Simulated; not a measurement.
Input of the run:

```
crystal:
  lattice:
    - [2.1252724251, 1.2270266067, 6.479388275]
    - [-2.1252724251, 1.2270266067, 6.479388275]
    - [0.0, -2.4540532135, 6.479388275]
  atoms:
    - { symbol: Cd, position: [0.0, 0.0, 0.0] }
    - { symbol: I, position: [0.2468262271, 0.2468262271, 0.2468262271] }
    - { symbol: I, position: [0.7531737729, 0.7531737729, 0.7531737729] }
kpoints:
  mp_grid: { grid: [8, 8, 8] }
  band_path:
    path:
      - [0.0, 0.0, 0.0]
      - [0.5, 0.5, 0.5]
      - [0.8122079598, 0.1877920402, 0.5]
      - [0.5, -0.1877920402, 0.1877920402]
      - [0.5, 0.0, 0.0]
      - [0.3438960201, -0.3438960201, 0.0]
      - [0.6561039799, 0.0, 0.3438960201]
      - [0.5, 0.0, 0.5]
      - [0.1719480101, -0.1719480101, 0.0]
    npoints: 1
hamiltonian:
  xc: pbe
scf:
  occupations: { method: fermi_dirac, width: 0.02 }
  n_extra_bands: 4
output:
  forces: true
  stress: true
  eigenvalues: true
```

What will the density of states look like?

There is a gap; over the k points computed it is 1.80 eV (indirect; the smallest direct gap is 1.92 eV). The upper group of valence states starts about 4.4 eV under the valence-band top, with a gap beneath it; it holds about 12 electrons a cell. Within the window shown, the tallest peak of the filled states lies 0.6 eV under the valence-band top, at about 4.2 states per eV and cell.

Spin-orbit coupling is left out, which matters for I.

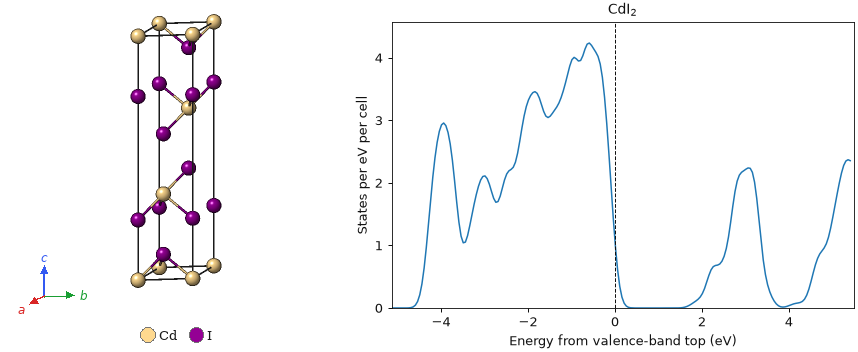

Density of states, beside the structure. Energies are counted from the top of the valence band. The curve is built from the levels of the k mesh with Gaussians 0.3 eV wide, which also blur the band edges.

Cost: the PBE single point behind this (3 atoms in its input) needed 3.7 s of wall time on 4 threads (processor not recorded). The program was a development build.
